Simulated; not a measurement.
**Energy of Ag along an even scaling of the cell**

System: Ag (2 atoms in the cell).
Method: DFT, revPBE, plane waves (420 eV) with PAW, scalar-relativistic, no spin polarisation.

The 5 runs differ only in the geometry, by an even scaling of the cell at fixed fractional positions.

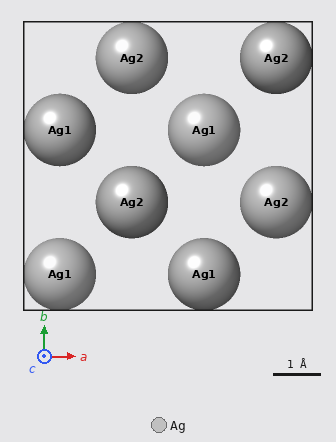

Figure 1. The structure of run 3 (spheres-only view of the cell 4 times as large as that of the calculation, set on its symmetry axes, along the c axis; atoms are numbered from 1 in the order of the input).

**Input of run 3**
```yaml
crystal:
  lattice:
    - [0.0, 3.1224973878, 3.1224973878]
    - [3.1224973878, 0.0, 3.1224973878]
    - [3.1224973878, 3.1224973878, 0.0]
  atoms:
    - { symbol: Ag, position: [0.125, 0.125, 0.125] }
    - { symbol: Ag, position: [0.875, 0.875, 0.875] }
hamiltonian:
  xc: revpbe
  pseudopotentials:
    kind: paw
    paw:
      Ag: "pseudopotentials/Ag.paw"
basis:
  ecutwfc: 420
  fft_grid_basis: typed
kpoints:
  mp_grid: { grid: [10, 10, 10], shift: [0, 0, 0] }
magnetization:
  spin_polarized: false
scf:
  occupations: { method: fermi_dirac, width: 0.1 }
  lower_state_search: "off"
output:
  stress: true
```

Run 2 differs from it as follows:
```diff
-    - [0.0, 3.1224973878, 3.1224973878]
-    - [3.1224973878, 0.0, 3.1224973878]
-    - [3.1224973878, 3.1224973878, 0.0]
+    - [0.0, 3.0785126925, 3.0785126925]
+    - [3.0785126925, 0.0, 3.0785126925]
+    - [3.0785126925, 3.0785126925, 0.0]
```

**Results, with one run withheld**

| run | volume per atom (Å³) | free energy per atom, from the lowest run given (meV) | pressure (GPa) |
| --- | --- | --- | --- |
| 1 | 27.907 | 45.22 | 4.39 |
| 2 | 29.176 | ? | ? |
| 3 | 30.444 | 4.18 | 1.09 |
| 4 | 31.713 | 0.00 | 0.01 |
| 5 | 34.250 | 12.45 | −1.45 |

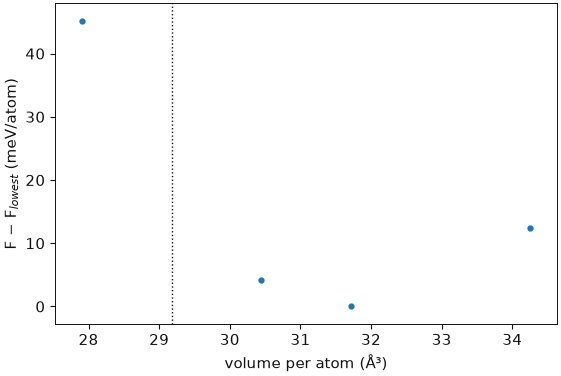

Figure 2. Free energy per atom of the runs given; the dotted line marks run 2.

Fit the runs given and predict run 2.

A quadratic polynomial in V^(−2/3) (the Birch–Murnaghan form), fitted to the 4 runs given, misses them by at most 0.30 meV per atom. With x = V^(−2/3) − 0.10147 Å⁻², it reads F = 1.5605 + 2038.7 x + 5.5416e+05 x² (meV per atom). At run 2 it gives 18.88 meV per atom, and the run itself gives 18.22. The slope of the fit gives a pressure −dF/dV of 2.52 GPa there, and the run prints 2.52 GPa. The fit has its minimum at 31.799 Å³ per atom, where V d²F/dV² gives 24.6 GPa: the bulk modulus at this level, since symmetry fixes the shape and the positions.

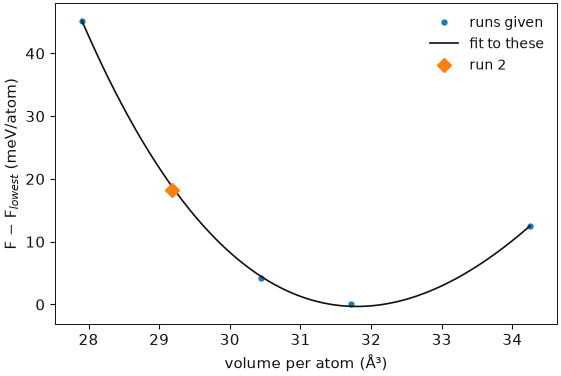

Figure 3. The fit and the withheld run.

**Output, shortened to warnings, some set-up lines, iterations and results (run 2)**
```
Basis set: ecut = 420 eV, 1139 PW (Γ)
Symmetry: 48 space group operations
k-points: 47 of 1000
Initial density: superposition of atomic densities (neutral atoms: chi_scale 0, normalization atom), corrected by the library's trained network
[...]
SCF iter   1: F=—  HF=-15191.067254 eV  |F-HF|=—  |Δ(HF+E_count)|=         —  Δρ=4.48e-3  dr2=1.26e-2  ethr=1.77e-3  ⟨swp⟩=5.5  Hψ=4077  notcnv=0
SCF iter   2: F=—  HF=-15191.066280 eV  |F-HF|=—  |Δ(HF+E_count)|=   9.74e-4  Δρ=2.77e-3  dr2=3.13e-3  ethr=3.32e-5  ⟨swp⟩=2.6  Hψ=2261  notcnv=0
SCF iter   3: F=—  HF=-15191.065354 eV  |F-HF|=—  |Δ(HF+E_count)|=   9.26e-4  Δρ=5.33e-4  dr2=5.45e-5  ethr=8.25e-6  ⟨swp⟩=2.0  Hψ=1614  notcnv=0
SCF iter   4: F=—  HF=-15191.065394 eV  |F-HF|=—  |Δ(HF+E_count)|=   4.00e-5  Δρ=5.16e-5  dr2=5.58e-7  ethr=1.43e-7  ⟨swp⟩=2.0  Hψ=1975  notcnv=0
SCF iter   5: F=—  HF=-15191.065396 eV  |F-HF|=—  |Δ(HF+E_count)|=   1.74e-6  Δρ=2.03e-5  dr2=1.29e-7  ethr=1.47e-9  ⟨swp⟩=2.0  Hψ=1592  notcnv=0
SCF iter   6: F=-15191.065396 eV  HF=-15191.065396 eV  |F-HF|=1.48e-9  |Δ(HF+E_count)|=   5.88e-7  Δρ=2.16e-6  dr2=1.80e-9  ethr=2.63e-10  ⟨swp⟩=4.0  Hψ=3582  notcnv=0
SCF 1 converged in 6 iterations: F = -15191.065396 eV  dr2 = 1.80e-9
SCF converged after 6 iterations
Free energy (F): -15191.065396 eV
Harris-Foulkes:  -15191.065396 eV  (|F-HF|=1.48e-9)
Internal energy: -15191.047400 eV  (E = F + TS)
E sigma→0 (E₀):  -15191.056398 eV
Entropy (-TS):   -0.017996 eV (-8.998 meV/atom)
Fermi energy:    8.220719 eV
--- Per-component energies (eV) ---
  E_band       = -791.273669
  E_kinetic    = 1056.060428
  E_local      = -6632.682639  (includes V_loc(G=0)·N_el)
  E_nonlocal   = 160.291439
  E_hartree    = 2959.461839
  E_xc         = -368.136777
  E_vxc        = -466.600856  (∫ρ·V_xc dr)
  E_paw        = -7817.901278  (= ΣΔE_a)
  E_vpaw       = -827.264630  (= ΣTr[D̂ρ^β])
  E_aug_tail   = 0.000655  (compensation charges beyond the density's cutoff)
  E_ewald      = -4547.982148
  E_core_change = -0.158919  (= ΣΔE_core)
  E_smearing   = -0.017996  (= −TS)
  E_closure    = -0.000000  (closes the sum)
  Σ components = -15191.065396   (vs F -15191.065396, Δ=0.00e0)
--- Stress (GPa, compression-positive) ---
        2.517015       0.000000       0.000000
       -0.000000       2.517015       0.000000
        0.000000       0.000000       2.517015
  P = ⅓ Tr σ = 2.5170 GPa (25.170 kbar)
```

Timing: 5 timed runs behind this (revPBE equation of state; inputs of 2 atoms) took 2.1 to 2.9 s of wall time each (median 2.5 s), on 2 threads of Arm Neoverse N1. The hosts were shared, so the times are rough. The program was a development build.
